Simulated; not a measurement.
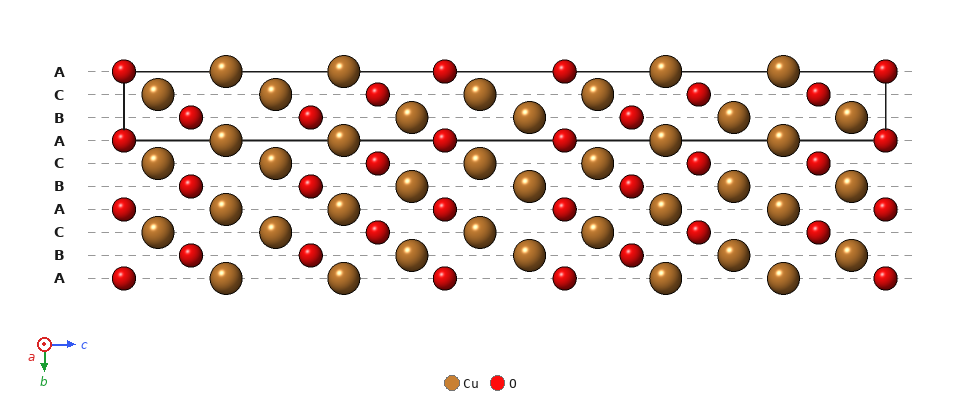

Projection along an edge of the hexagonal mesh, stacking direction c to the right. The dashed lines mark the three columns A (0, 0), B (1/3, 2/3) and C (2/3, 1/3). The sequence starts with the first layer at or above the cell's origin.

Cu4O3 (space group R-3m, No. 166). Coordinates: the geometry relaxed with DFT PBE, scalar-relativistic, plane waves, PAW; the starting structure was generated, so it need not be a known form of this composition.

> Give the sequence of layers in one repeat, with element and column.

O(A) – Cu(C) – O(B) – Cu(A) – Cu(C) – O(B) – Cu(A) – O(C) – Cu(B) – O(A) – Cu(C) – Cu(B) – O(A) – Cu(C) – O(B) – Cu(A) – O(C) – Cu(B) – Cu(A) – O(C) – Cu(B) (21 layers in 28.16 Å).

Heights of the layers:

```json
{"layer": "1", "atoms (column)": "O(A)", "height (Å)": "0.00", "to next (Å)": "1.26"}
{"layer": "2", "atoms (column)": "Cu(C)", "height (Å)": "1.26", "to next (Å)": "1.22"}
{"layer": "3", "atoms (column)": "O(B)", "height (Å)": "2.48", "to next (Å)": "1.30"}
{"layer": "4", "atoms (column)": "Cu(A)", "height (Å)": "3.78", "to next (Å)": "1.83"}
{"layer": "5", "atoms (column)": "Cu(C)", "height (Å)": "5.61", "to next (Å)": "1.30"}
{"layer": "6", "atoms (column)": "O(B)", "height (Å)": "6.91", "to next (Å)": "1.22"}
{"layer": "7", "atoms (column)": "Cu(A)", "height (Å)": "8.13", "to next (Å)": "1.26"}
{"layer": "8", "atoms (column)": "O(C)", "height (Å)": "9.39", "to next (Å)": "1.26"}
{"layer": "9", "atoms (column)": "Cu(B)", "height (Å)": "10.64", "to next (Å)": "1.22"}
{"layer": "10", "atoms (column)": "O(A)", "height (Å)": "11.86", "to next (Å)": "1.30"}
{"layer": "11", "atoms (column)": "Cu(C)", "height (Å)": "13.16", "to next (Å)": "1.83"}
{"layer": "12", "atoms (column)": "Cu(B)", "height (Å)": "14.99", "to next (Å)": "1.30"}
{"layer": "13", "atoms (column)": "O(A)", "height (Å)": "16.29", "to next (Å)": "1.22"}
{"layer": "14", "atoms (column)": "Cu(C)", "height (Å)": "17.51", "to next (Å)": "1.26"}
{"layer": "15", "atoms (column)": "O(B)", "height (Å)": "18.77", "to next (Å)": "1.26"}
{"layer": "16", "atoms (column)": "Cu(A)", "height (Å)": "20.03", "to next (Å)": "1.22"}
{"layer": "17", "atoms (column)": "O(C)", "height (Å)": "21.25", "to next (Å)": "1.30"}
{"layer": "18", "atoms (column)": "Cu(B)", "height (Å)": "22.55", "to next (Å)": "1.83"}
{"layer": "19", "atoms (column)": "Cu(A)", "height (Å)": "24.38", "to next (Å)": "1.30"}
{"layer": "20", "atoms (column)": "O(C)", "height (Å)": "25.68", "to next (Å)": "1.22"}
{"layer": "21", "atoms (column)": "Cu(B)", "height (Å)": "26.90", "to next (Å)": "1.26"}
```

Run time: the PBE cell relaxation behind this (7 atoms in its input) took 25 min on one thread (processor not recorded). Launch command: `dft run input.yaml --threads 1 --pin off --max-ram 2560MiB --backend cpu --events-out ev --progress --plain --runs-dir out`. The program was a development build.
